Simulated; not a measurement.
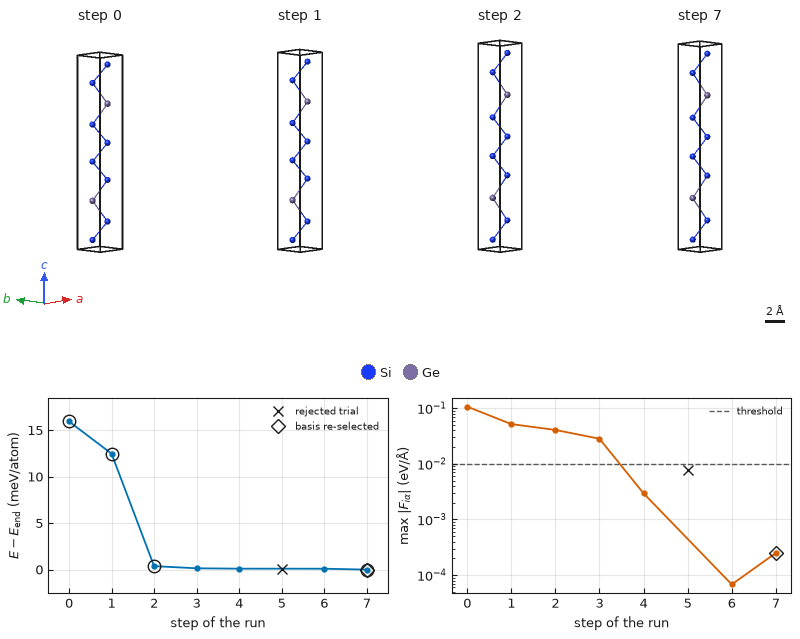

Frames of a relaxation of crystalline Si4Ge (a generated structure, set up in P6_3/mmc), marked on the history of the run. A ball-and-stick model of the cell of the calculation, seen from a free direction.

Method: DFT PBE, scalar-relativistic, plane waves, PAW.

Input file:
```yaml
crystal:
  lattice:
    - [2.8634956967, 0.0, 0.0]
    - [-1.4317478484, 2.479860017, 0.0]
    - [0.0, 0.0, 21.9177606164]
  atoms:
    - { symbol: Si, position: [0.3333333333, 0.6666666667, 0.6427125253] }
    - { symbol: Si, position: [0.3333333333, 0.6666666667, 0.8572874747] }
    - { symbol: Si, position: [0.3333333333, 0.6666666667, 0.048346411] }
    - { symbol: Si, position: [0.3333333333, 0.6666666667, 0.451653589] }
    - { symbol: Si, position: [0.6666666667, 0.3333333333, 0.951653589] }
    - { symbol: Si, position: [0.6666666667, 0.3333333333, 0.1427125253] }
    - { symbol: Si, position: [0.6666666667, 0.3333333333, 0.3572874747] }
    - { symbol: Si, position: [0.6666666667, 0.3333333333, 0.548346411] }
    - { symbol: Ge, position: [0.3333333333, 0.6666666667, 0.25] }
    - { symbol: Ge, position: [0.6666666667, 0.3333333333, 0.75] }
basis:
  ecutwfc: 420
kpoints:
  mp_grid: { grid: [18, 18, 2] }
hamiltonian:
  xc: pbe
scf:
  occupations: { method: gaussian, width: 0.1 }
output:
  forces: true
  stress: true
  eigenvalues: true
  write_density: true
  write_potential: true
  elf: true
  volumetric_format: npy
relax:
  adjacent_minimum: "off"
  f_tol: 0.01
  max_steps: 80
  cell: { stress_tol: 0.05 }
```

Launched with:
```bash
dft run input.yaml --threads 1 --pin off --max-ram 2560MiB --backend cpu --events-out ev --progress --plain --runs-dir out
```

Q: What happens along the run?

A: The energy falls by 15.9 meV per atom in 5 accepted moves (7 points after the start). The largest force component goes from 0.11 to 0.00025 eV/Å. Pressure: 0.09 GPa at the start and 0.01 GPa at the end. The line search rejected the trial step at point 5 of the run, counted from 0. At 1 point the geometry stayed and the basis and grid were re-selected for the new cell (energy shift of 0.1 meV per atom at most each time). The largest moves relative to the cell, 0.035 Å, are those of Si1, Si2, Si6 and Si7. Si6 goes along −c. Ge stays in place. The drawn cell changes as follows: a = b 2.863 → 2.782 Å (−2.8 %), c 21.918 → 23.190 Å (+5.8 %); the volume changes by −0.1 %. Among the contacts that change: Si1–Ge10 2.875 → 2.991 Å, Si1–Si1 2.863 → 2.782 Å, Ge10–Ge10 2.863 → 2.782 Å, Si1–Si8 2.648 → 2.701 Å. Among the angles between lasting bonds that change: Si5–Si3–Si6 103.4° → 107.5°, Si6–Si3–Si6 65.5° → 62.0°, Si5–Si3–Si5 64.4° → 61.3°. The space group stays P6_3/mmc (No. 194). The run took 4.7 min on 1 thread of Arm Neoverse V1 (shared host), peak memory 0.62 GiB. Energy changes below include the shifts from bases selected anew. From step 0 to 1: Si atoms move most (0.03 Å), volume +0.1 %, energy −3.5 meV per atom. From step 1 to 2: Si atoms move most (0.02 Å), volume +0.4 %, energy −12.1 meV per atom. From step 2 to 7: volume −0.6 %, energy −0.4 meV per atom.

```json
{"step": "0", "E − E(0), meV/atom": "0.00", "largest force component, eV/Å": "0.1068", "pressure, GPa": "0.09", "volume, Å³/atom": "15.564", "note": ""}
{"step": "1", "E − E(0), meV/atom": "-3.47", "largest force component, eV/Å": "0.0518", "pressure, GPa": "0.02", "volume, Å³/atom": "15.584", "note": ""}
{"step": "2", "E − E(0), meV/atom": "-15.57", "largest force component, eV/Å": "0.0407", "pressure, GPa": "-0.45", "volume, Å³/atom": "15.643", "note": ""}
{"step": "3", "E − E(0), meV/atom": "-15.81", "largest force component, eV/Å": "0.0283", "pressure, GPa": "0.12", "volume, Å³/atom": "15.529", "note": ""}
{"step": "4", "E − E(0), meV/atom": "-15.85", "largest force component, eV/Å": "0.0029", "pressure, GPa": "-0.01", "volume, Å³/atom": "15.546", "note": ""}
{"step": "5", "E − E(0), meV/atom": "-15.83", "largest force component, eV/Å": "0.0078", "pressure, GPa": "-0.01", "volume, Å³/atom": "15.545", "note": "rejected"}
{"step": "6", "E − E(0), meV/atom": "-15.85", "largest force component, eV/Å": "0.0001", "pressure, GPa": "0.00", "volume, Å³/atom": "15.544", "note": ""}
{"step": "7", "E − E(0), meV/atom": "-15.95", "largest force component, eV/Å": "0.0003", "pressure, GPa": "0.01", "volume, Å³/atom": "15.544", "note": "same geometry, new basis"}
```
